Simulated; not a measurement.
**Run report: HfO₂, single-point calculation (part 2 of 2)**

The same run, continued: HfO₂ (slab, 12 atoms in the cell); DFT PBE, scalar-relativistic, plane waves, PAW, no spin polarisation; cutoff 420 eV, 9×9×1 k-mesh, Gaussian smearing of 0.05 eV. It belongs to a series of runs on one base structure; here: (1 1 1) slab cut from the bulk.

Geometry of the input (Å; fractional positions):
```
3.6046  0.0000  0.0000
-1.8023  3.1216  0.0000
0.0000  0.0000  26.0367
O  0.6667  0.3333  0.2881
O  0.0000  0.0000  0.3446
Hf 0.6667  0.3333  0.3728
O  0.3333  0.6667  0.4011
O  0.6667  0.3333  0.4576
Hf 0.3333  0.6667  0.4859
O  0.0000  0.0000  0.5141
O  0.3333  0.6667  0.5706
Hf 0.0000  0.0000  0.5989
O  0.6667  0.3333  0.6272
O  0.0000  0.0000  0.6837
Hf 0.6667  0.3333  0.7119
```

### Output, continued
```
--- Per-component energies (eV) ---
  E_band       = -1851.208372
  E_kinetic    = 3064.704587
  E_local      = -265143.105583  (includes V_loc(G=0)·N_el)
  E_nonlocal   = -4590.244302
  E_hartree    = 130606.762231
  E_xc         = -1781.770977
  E_vxc        = -1806.680756  (∫ρ·V_xc dr)
  E_paw        = -28965.972620  (= ΣΔE_a)
  E_vpaw       = 5427.285980  (= ΣTr[D̂ρ^β])
  E_aug_tail   = 0.019582  (compensation charges beyond the density's cutoff)
  E_efield     = 0.024190  (sawtooth field / dipole correction)
  E_vefield    = -16.740687  (∫n·V_field dr)
  E_ewald      = 99374.537142
  E_smearing   = -0.018111  (= −TS)
  E_closure    = 0.000000  (closes the sum)
  Σ components = -67435.063860   (vs F -67435.063860, Δ=0.00e0)
--- Forces (eV/Å), atoms counted from 1 ---
  atom   1  O     -0.00000000    -0.00000000     1.59443295
  atom   2  O     -0.00000000    -0.00000000     1.02257228
  atom   3  Hf     0.00000000     0.00000000    -3.75147691
  atom   4  O     -0.00000000    -0.00000000     0.93687655
  atom   5  O     -0.00000000    -0.00000000     1.01763930
  atom   6  Hf     0.00000000     0.00000000    -1.68582733
  atom   7  O     -0.00000000    -0.00000000     0.89944358
  atom   8  O      0.00000000    -0.00000000     0.87122916
  atom   9  Hf     0.00000000     0.00000000    -1.78176111
  atom  10  O     -0.00000000    -0.00000000     1.14330326
  atom  11  O      0.00000000    -0.00000000     1.71545670
  atom  12  Hf    -0.00000000     0.00000000    -1.98190137
  max |Σ_I F_I| component: 1.30e-5 eV/Å
--- Band table (eV; the first three rows and the last of 12) ---
  k-point 0: bands = ["-59.8908", "-59.5008", "-58.5556", "-57.3092", "-28.6573", "-28.3500", "-28.3500", "-28.2326", "-28.0622", "-28.0622", "-27.3021", "-27.1171", "-27.1171", "-26.0032", "-25.8968", "-25.8968", "-16.8734", "-16.0676", "-15.5655", "-14.6503", "-14.4924", "-13.6261", "-12.6738", "-11.4703", "-9.8610", "-9.8447", "-9.8447", "-9.8236", "-9.8236", "-9.7505", "-9.7384", "-9.3947", "-9.3947", "-9.3844", "-9.3564", "-9.3564", "-9.3404", "-9.2515", "-8.4499", "-8.4499", "-8.4386", "-8.4112", "-8.4112", "-8.3948", "-8.3060", "-7.2094", "-7.2094", "-7.1956", "-7.1694", "-7.1621", "-7.1621", "-7.0612", "-3.4149", "-3.4149", "-3.3804", "-2.4388", "-2.4388", "-2.2128", "-2.2128", "-2.0563", "-1.3934", "-1.1230", "-1.1230", "-0.6955", "0.0038", "0.2310", "0.2310", "1.1596", "1.2546", "1.2546", "1.7777", "2.3447", "2.3447", "2.9445", "3.3436", "3.6861", "3.6861", "5.2751", "5.4714", "5.4714", "6.0088", "6.0088", "6.9186", "6.9186", "7.9940", "8.0263", "8.0263", "8.2856", "8.2856", "8.6541", "8.9840", "10.3217"]
  k-point 1: bands = ["-59.8899", "-59.4998", "-58.5546", "-57.3082", "-28.6524", "-28.3806", "-28.3557", "-28.2263", "-28.1018", "-28.0691", "-27.2961", "-27.1573", "-27.1240", "-25.9975", "-25.9375", "-25.9038", "-16.7722", "-15.9972", "-15.4678", "-14.6830", "-14.4226", "-13.6752", "-12.7264", "-11.4787", "-9.8607", "-9.8446", "-9.8446", "-9.8237", "-9.8225", "-9.7533", "-9.7398", "-9.3928", "-9.3914", "-9.3825", "-9.3589", "-9.3567", "-9.3442", "-9.2680", "-8.4480", "-8.4466", "-8.4369", "-8.4136", "-8.4115", "-8.3986", "-8.3227", "-7.2075", "-7.2062", "-7.1943", "-7.1734", "-7.1645", "-7.1623", "-7.0787", "-3.4257", "-3.3310", "-3.1888", "-2.6275", "-2.3748", "-2.2573", "-2.0670", "-1.8532", "-1.4335", "-1.0643", "-1.0040", "-0.4495", "-0.2921", "0.1188", "0.2055", "0.9348", "1.1885", "1.2688", "1.8485", "2.2687", "2.3008", "3.1246", "3.3214", "3.7217", "3.7550", "5.0537", "5.4949", "5.7366", "6.0809", "6.0833", "6.9441", "7.0387", "7.7080", "8.0933", "8.2458", "8.3864", "8.4005", "8.9029", "9.1712", "10.4466"]
  k-point 2: bands = ["-59.8878", "-59.4973", "-58.5521", "-57.3056", "-28.6411", "-28.4541", "-28.3699", "-28.2188", "-28.1930", "-28.0864", "-27.2837", "-27.2540", "-27.1415", "-26.0393", "-25.9818", "-25.9214", "-16.5308", "-15.8103", "-15.2749", "-14.7350", "-14.2777", "-13.7339", "-12.8372", "-11.4944", "-9.8600", "-9.8455", "-9.8445", "-9.8219", "-9.8196", "-9.7602", "-9.7448", "-9.3884", "-9.3824", "-9.3771", "-9.3648", "-9.3583", "-9.3519", "-9.3038", "-8.4436", "-8.4375", "-8.4320", "-8.4195", "-8.4130", "-8.4065", "-8.3587", "-7.2033", "-7.1983", "-7.1901", "-7.1824", "-7.1702", "-7.1626", "-7.1152", "-3.4481", "-3.1281", "-3.0824", "-2.7617", "-2.2014", "-2.1668", "-1.8396", "-1.6812", "-1.3641", "-1.0339", "-0.7422", "-0.5311", "-0.1073", "-0.0304", "0.2378", "0.7378", "1.0148", "1.1639", "1.9154", "2.0649", "2.2890", "3.2441", "3.5094", "3.7827", "3.8591", "4.7884", "5.5555", "5.9873", "6.3133", "6.3405", "6.9630", "7.3028", "7.4492", "8.1507", "8.2846", "8.6431", "8.8064", "9.3708", "9.4896", "10.0604"]
  k-point 11: bands = ["-59.8827", "-59.4912", "-58.5460", "-57.2994", "-28.6039", "-28.5692", "-28.4730", "-28.2822", "-28.2691", "-28.1821", "-27.3377", "-27.3340", "-27.2453", "-26.1196", "-26.1176", "-25.9482", "-16.0224", "-15.5211", "-15.0450", "-14.5517", "-14.0829", "-13.6554", "-12.7664", "-11.5379", "-9.8564", "-9.8503", "-9.8489", "-9.8138", "-9.8004", "-9.7842", "-9.7633", "-9.3773", "-9.3745", "-9.3711", "-9.3694", "-9.3614", "-9.3580", "-9.3572", "-8.4317", "-8.4288", "-8.4260", "-8.4239", "-8.4161", "-8.4131", "-8.4124", "-7.2073", "-7.2045", "-7.1780", "-7.1747", "-7.1714", "-7.1711", "-7.1600", "-3.6062", "-3.3447", "-3.2849", "-2.3013", "-2.2913", "-2.0067", "-1.7381", "-1.2778", "-1.0409", "-0.8411", "-0.6353", "-0.4041", "-0.0342", "0.1086", "0.7682", "1.0016", "1.0987", "1.1100", "1.8811", "2.1009", "2.1716", "3.2695", "3.4423", "3.7565", "3.8702", "4.8319", "5.4658", "5.9403", "6.5354", "6.9275", "7.2535", "7.4517", "7.9006", "8.6037", "8.6446", "8.7120", "8.8926", "9.2948", "9.4374", "9.8439"]
```

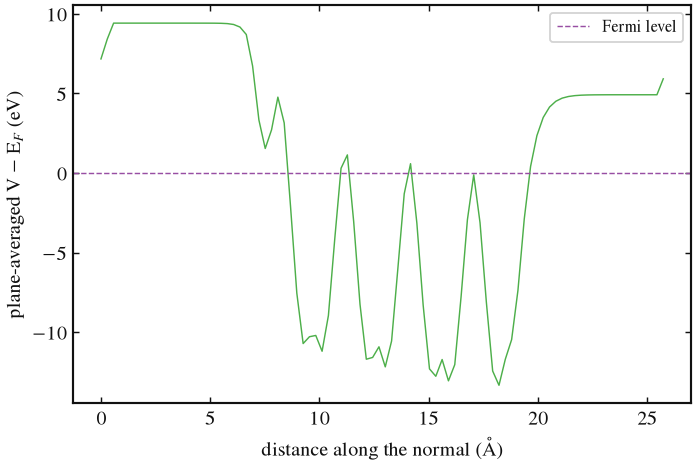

*Plane average of the electrostatic potential energy of an electron across the cell, from the Fermi level.*

The vacuum level lies 4.91 eV above the Fermi level on the upper side and 9.41 eV on the lower.

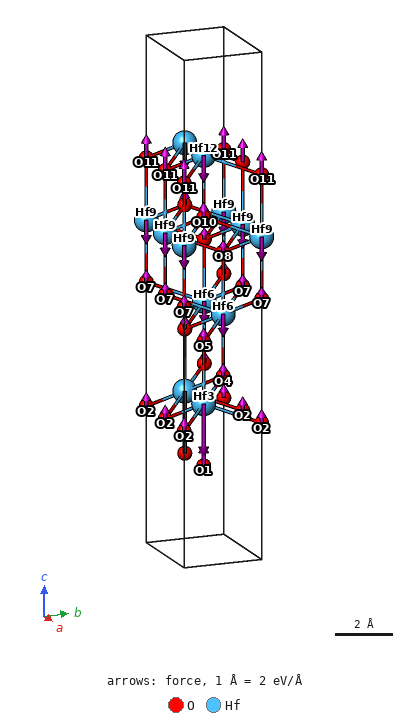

*Forces on the atoms as pink arrows (ball-and-stick view of the 2 × 1 repeat of the cell, with the vacuum cut short, seen slightly off an axis; atoms are numbered from 1 in the order of the input).*

The largest act on Hf3 (3.75 eV/Å); Hf12 (1.98 eV/Å); Hf9 (1.78 eV/Å); O11 (1.72 eV/Å), among others. The geometry is not a stationary point of this energy.

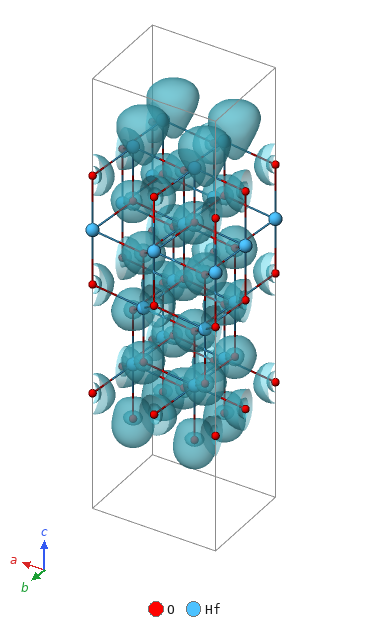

*Isosurface of the electron localisation function at 0.7 (cyan), seen at an oblique angle. Core shells and regions of very low density are left out. Sticks mark near contacts.*

Counts are for one cell; the picture repeats the cell along the surface.  Values along some short contacts: Hf–O (2.21 Å): the ELF is about 0.20 at the midpoint (a polar contact without a shared pair, in a metal). The plotted fields are those of the smooth pseudo-waves, so they aren't physical inside the PAW spheres.

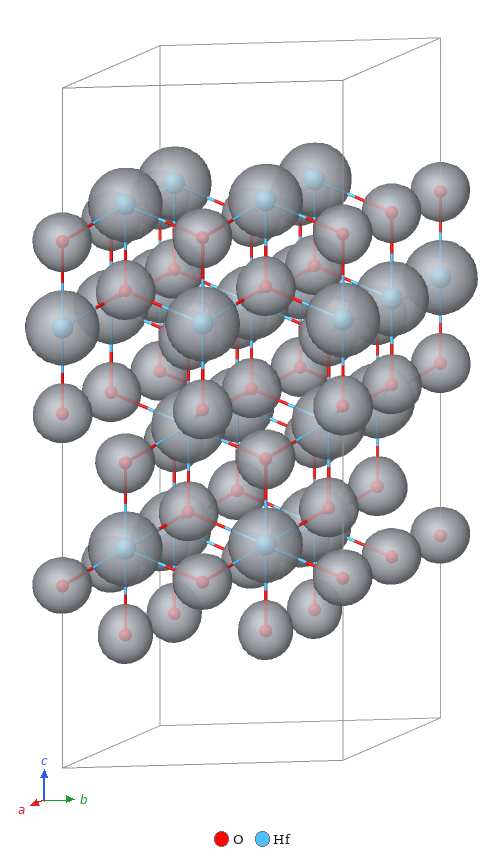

*Isosurface of the valence electron density at 1 e/Å³ (grey), seen slightly off an axis. Sticks mark near contacts.*

At this value the density breaks into separate islands; it holds about 80 % of the electrons treated as valence (semicore included). It is pinched off along the Hf–O (2.21 Å) contacts. On the grid the lowest density along these lines, outside the cores, is 0.57 e/Å³ (Hf–O, 2.21 Å).

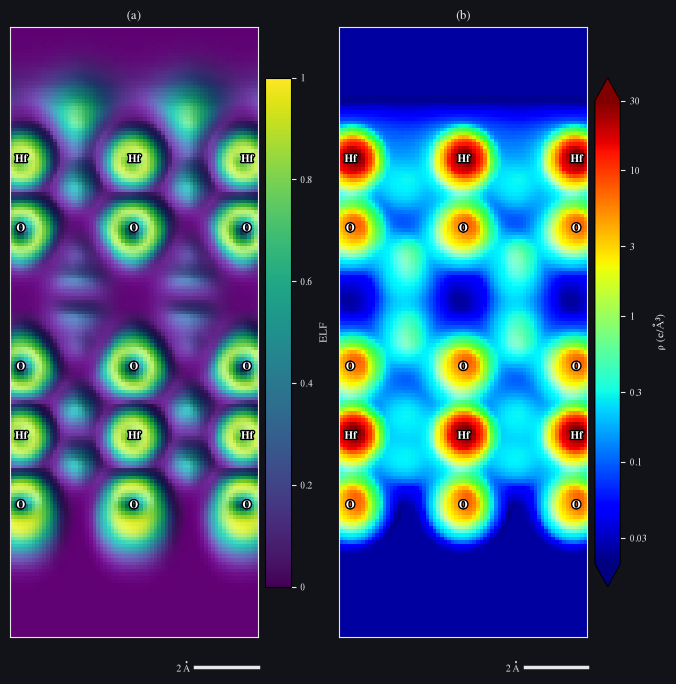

*(a) ELF; (b) valence pseudo-density on the (11̄0) plane of the calculation cell, a cut from vacuum to vacuum.*

Atoms in the plane: O and Hf. Hf–O (2.21 Å): ρ at the midpoint is about 0.59 e/Å³; the ELF is about 0.20 at the midpoint; a polar contact without a shared pair, in a metal. The density dies away to nearly zero in the vacuum. The strong features right at Hf lie inside the PAW spheres (semicore, d or f shells) and say nothing about bonding.

Timing: a run of the PBE single point behind this (12 atoms in its input) took 39 s (wall time) on 2 threads of Arm Neoverse V1, with a peak memory of 0.73 GiB. Command: `dft run input.yaml --threads 2 --pin off --max-ram 5632MiB --backend cpu --events-out ev --progress --plain --runs-dir out`. The host was shared, and the program was a development build.
